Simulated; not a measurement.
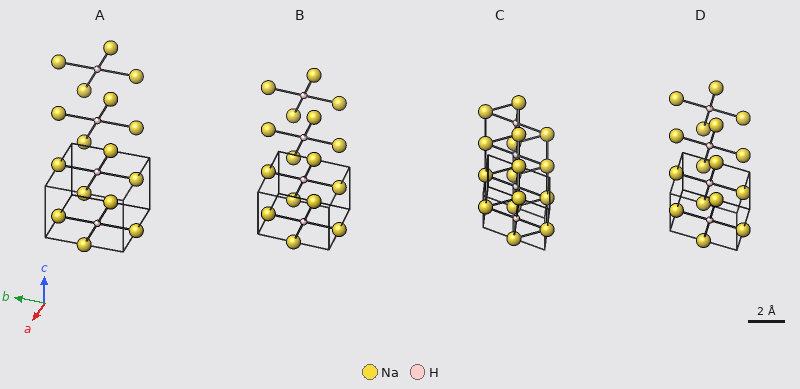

4 geometries from one relaxation of a crystal of Na₂H (a generated structure, set up in Cmmm) (coarse preliminary run), in shuffled order. The picture is a ball-and-stick view of the cell of the calculation, repeated 1 × 1 × 3 with one cell outlined, seen from a free direction.

Level of theory: DFT PBE, scalar-relativistic, plane waves, PAW. (plane-wave cutoff 420 eV; k-point mesh 6 × 6 × 8; occupations gaussian; smearing width 0.1 eV; no spin polarisation; cell and atoms relaxed; force threshold 0.04 eV/Å; at most 70 steps)

> Order the frames from highest to lowest energy.

C, D, B, A. They are steps 0, 4, 11, 20, at +1574 meV per atom, +521 meV per atom, +127 meV per atom relative to the last. Over 17 accepted moves (20 points after the start) the energy falls by 1574 meV per atom. All forces vanish by symmetry, so only the cell relaxes. Pressure: 40.56 GPa at the start and −0.01 GPa at the end. At 3 points the geometry stayed and the basis and grid were re-selected for the new cell (energy shift of 118 meV per atom at most each time). No atom moves by more than 0.005 Å relative to the cell. The drawn cell changes as follows: a = b 4.205 → 4.655 Å (+10.7 %), c 2.158 → 3.492 Å (+61.8 %), γ 120.0° → 89.9°; the volume changes by +128.9 %. Near-neighbour distances that change, for instance: Na–Na 3.013 → 4.800 Å, Na–Na 2.158 → 3.492 Å, Na–Na 2.103 → 3.294 Å, Na–Na 3.642 → 3.289 Å. Near contacts open: Na–Na (2.10 → 3.29 Å). Among the angles between lasting bonds that change: Na–H–Na 60.0° → 90.1°, Na–H–Na 120.0° → 89.9°. The space group, which depends on the tolerance, stays Cmmm (No. 65). Cost: 45 s on 1 thread of Intel(R) Xeon(R) Platinum 8259CL CPU @ 2.50GHz (Skylake/Cascade Lake) (shared host), peak memory 0.42 GiB.
